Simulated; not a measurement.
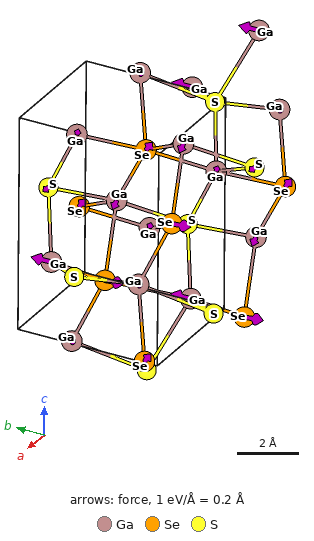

Starting geometry of a crystal of Ga2SeS (built on the Li2IBr-156 type type) with the computed forces as purple arrows. A ball-and-stick model of the cell of the calculation, reduced to other axes, seen from a free direction. Lengths and directions refer to the drawn axes.

Case: shaken.

All numbers below come from DFT, PBEsol, plane waves, PAW. (plane-wave cutoff 420 eV; k-point mesh 4 × 4 × 4; occupations fermi dirac; smearing width 0.05 eV; no spin polarisation; cell and atoms relaxed; force threshold 0.01 eV/Å; at most 120 steps)

What follows when this structure is relaxed?

Answer. It isn't relaxed: the largest force vector, on a Se atom, is 4.40 eV/Å. The final displacements have little in common with the starting forces (cosine between the two patterns 0.14). The energy falls by 278 meV per atom in 16 accepted moves (20 points after the start). The largest force component goes from 4.2 to 0.0034 eV/Å. The pressure goes from 3.13 to 0.03 GPa. The line search rejected the trial steps at points 9, 13 of the run, counted from 0. At 2 points the geometry stayed and the basis and grid were re-selected for the new cell (energy shift of 0.7 meV per atom at most each time). The atom that moves furthest relative to the cell is a Se atom (0.62 Å along [0 −1 −2]). Largest moves by element: Se 0.62 Å, S 0.53 Å, Ga 0.48 Å. Cell: a 4.539 → 5.184 Å (+14.2 %), b 5.270 → 5.284 Å (+0.3 %), c 7.805 → 5.622 Å (−28.0 %), α 90.3° → 90.0°, β 90.8° → 90.0°, γ 91.0° → 90.0°. Volume −17.5 %. Some distances before and after: Ga–Se 5.024 → 2.664 Å, Ga–Se 4.819 → 2.665 Å, Ga–Se 2.171 → 2.665 Å, Ga–Se 3.119 → 2.665 Å. New near contacts form: Ga–Se (4.82 → 2.66 Å), Ga–Se (5.02 → 2.66 Å). Bond angles that change, for instance: Se–Ga–Se 126.7° → 173.5°, Ga–Se–Ga 126.7° → 173.5°, Se–Ga–Se 137.2° → 173.5°. The space group (tolerance 0.01 Å) goes from P1 (No. 1) to Amm2 (No. 38). Cost: 12 min on 2 threads of Intel(R) Xeon(R) Processor @ 2.50GHz (Skylake/Cascade Lake), with other jobs on the host, peak memory 0.65 GiB.
